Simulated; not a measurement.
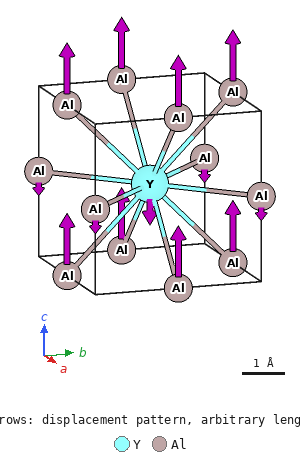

Lattice vibrations of a crystal of YAl3 (a generated structure), space group Pm-3m (No. 221), at the zone centre. The optical levels lie at 170 (×3), 240 (×3), 288 (×3) cm⁻¹. One mode is drawn. The purple arrows give the relative displacements of the atoms. Style: ball-and-stick. Shown: the cell of the calculation, slightly off an axis.

Level of theory: DFT PBE, scalar-relativistic, plane waves, PAW. (plane-wave cutoff 420 eV; k-point mesh 12 × 12 × 12; occupations fermi dirac; smearing width 0.15 eV; no spin polarisation)

The frequencies depend somewhat on the k-mesh and the smearing.

To which level does it belong?

Answer. The level at 288 cm⁻¹. This is the T₁u mode (triply degenerate; one member of the set is drawn), the highest optical level, infrared-active by symmetry. All motion is along c; the kinetic energy is shared as Al 69 %, Y 31 %. In this calculation the crystal has no gap, so free carriers would screen its infrared response.

Timing: the PBE phonon run behind this took 22 min of wall time on one thread of AMD EPYC (Zen 3), with a peak memory of 1.2 GiB. Launch command: `dft run input.yaml --threads 1 --pin off --max-ram 2560MiB --backend cpu --events-out ev --progress --plain --runs-dir out`. The host was shared with other jobs. The program was a development build.
